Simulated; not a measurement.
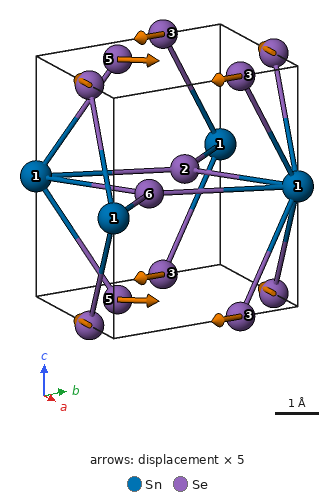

This is a relaxation of a crystal of SnSe$_{5}$ (a generated structure, set up in P-62m) (coarse preliminary run). The starting structure is drawn; orange arrows show the displacements (the part carried along by the change of the cell is left out), 5 times their true length.

A ball-and-stick model of the cell of the calculation, seen from a free direction.

Computed with DFT PBE, scalar-relativistic, plane waves, PAW.

Input file:
```yaml
crystal:
  lattice:
    - [6.39903584, 0.0, 0.0]
    - [-3.19951792, 5.5417276, 0.0]
    - [0.0, 0.0, 5.79693592]
  atoms:
    - { symbol: Sn, position: [0.0, 0.0, 0.5] }
    - { symbol: Se, position: [0.33333333, 0.66666667, 0.5] }
    - { symbol: Se, position: [0.0, 0.68848425, 0.0] }
    - { symbol: Se, position: [0.68848425, 0.0, 0.0] }
    - { symbol: Se, position: [0.31151575, 0.31151575, 0.0] }
    - { symbol: Se, position: [0.66666667, 0.33333333, 0.5] }
basis:
  ecutwfc: 420
kpoints:
  mp_grid: { grid: [3, 3, 4] }
hamiltonian:
  xc: pbe
scf:
  occupations: { method: gaussian, width: 0.1 }
  lower_state_search: "off"
output:
  forces: true
  stress: true
  eigenvalues: true
relax:
  adjacent_minimum: "off"
  f_tol: 0.04
  max_steps: 70
  cell: { stress_tol: 0.4 }
```

Run as
```bash
dft run input.yaml --threads 1 --pin off --max-ram 2560MiB --backend cpu --events-out ev --progress --plain --runs-dir out
```

**Which element moves most?**

Selenium: up to 0.21 Å, against 0.00 Å for tin.

**Describe the change and its energy.**

The largest moves relative to the cell, 0.21 Å, are those of Se3, Se4 and Se5. Se5 goes along [1 1 0]. Sn stays in place. The drawn cell changes as follows: a = b 6.399 → 6.672 Å (+4.3 %), c 5.797 → 3.778 Å (−34.8 %); the volume changes by −29.2 %. Among the contacts that change: Se2–Se3 3.643 → 2.895 Å, Sn1–Se3 3.518 → 2.965 Å, Sn1–Se2 3.694 → 3.852 Å. The space group stays P-62m (No. 189). Over 12 accepted moves (15 points after the start) the energy falls by 751 meV per atom. The largest force component goes from 0.66 to 0.037 eV/Å. The pressure goes from −9.04 to −0.23 GPa. The line search rejected the trial steps at points 8, 12 of the run, counted from 0. The SCF was repeated once at an unchanged geometry on a basis and grid sized afresh for the cell, which shifted the energy by 0.3 meV per atom at most.

Limits of the set-up: without a dispersion correction the spacing of layers or molecules that only dispersion holds together is unreliable.

Time and hardware: a run of the PBE cell relaxation behind this (6 atoms in its input) took 1.8 min of wall time on one thread of Intel Xeon Platinum 8488C (Sapphire Rapids), with a peak memory of 0.52 GiB. The host was shared, so the time is rough. The program was a development build.
